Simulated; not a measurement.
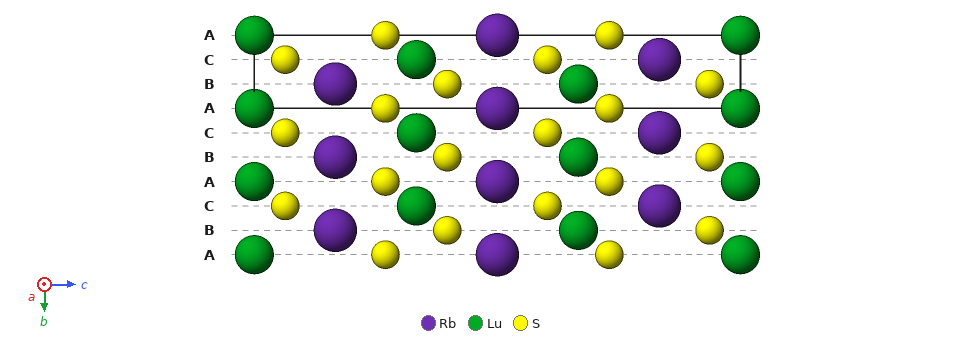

Projection along an edge of the hexagonal mesh, stacking direction c to the right. The dashed lines mark the three columns A (0, 0), B (1/3, 2/3) and C (2/3, 1/3). The sequence starts with the first layer at or above the cell's origin.

RbLuS2: the end point of a relaxation with DFT PBEsol, scalar-relativistic, plane waves, PAW.

Q: Read off the stacking sequence over one period.

A: Lu(A) – S(C) – Rb(B) – S(A) – Lu(C) – S(B) – Rb(A) – S(C) – Lu(B) – S(A) – Rb(C) – S(B) (twelve layers in 22.63 Å).

Q: How are the S layers alone stacked?

A: S layers alone: CABCAB, the cubic type.

Q: Which positions between or in the S layers do the other atoms fill?

A: Rb: three octahedral sites; Lu: three octahedral sites, counted in one hexagonal cell.

Q: What short polytype symbol fits?

A: Polytype symbol O3, Delmas's symbol (site of Rb and number of slabs in the repeat).

Timing: the PBEsol cell relaxation behind this (4 atoms in its input) needed 45 s of wall time on 4 threads (processor not recorded). The program was a development build.
